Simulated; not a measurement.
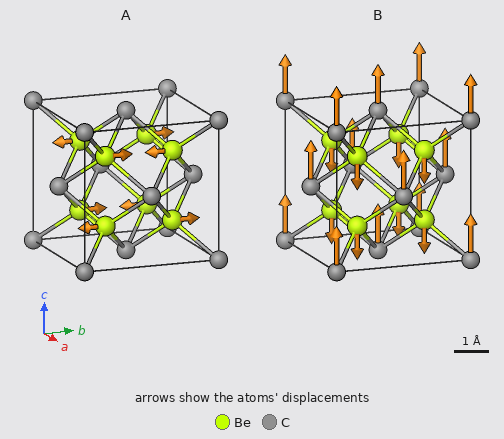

Modes of a crystal of Be2C (a generated structure), space group Fm-3m (No. 225), at the zone centre (one member of each degenerate set). Displacements are drawn as orange arrows; their common scale and sign are arbitrary. Style: ball-and-stick. Shown: the conventional cell (4 times the calculation's cell), slightly off an axis. Lengths and directions refer to the drawn axes.

The calculation used DFT PBE, scalar-relativistic, plane waves, PAW.

Frequencies are those without the non-analytic (LO–TO) term.

**Give the symmetry species and the selection rules of each.**

A is T₂g, Raman-active by symmetry (696 cm⁻¹). B is T₁u, infrared-active by symmetry (634 cm⁻¹). The crystal has a centre of inversion, so no mode is both.

The PBE phonon run behind this needed 7.5 min of wall time on one thread of Intel Xeon at 2.5 GHz (Skylake/Cascade Lake), with a peak memory of 1 GiB. The host was shared, and the program was a development build.
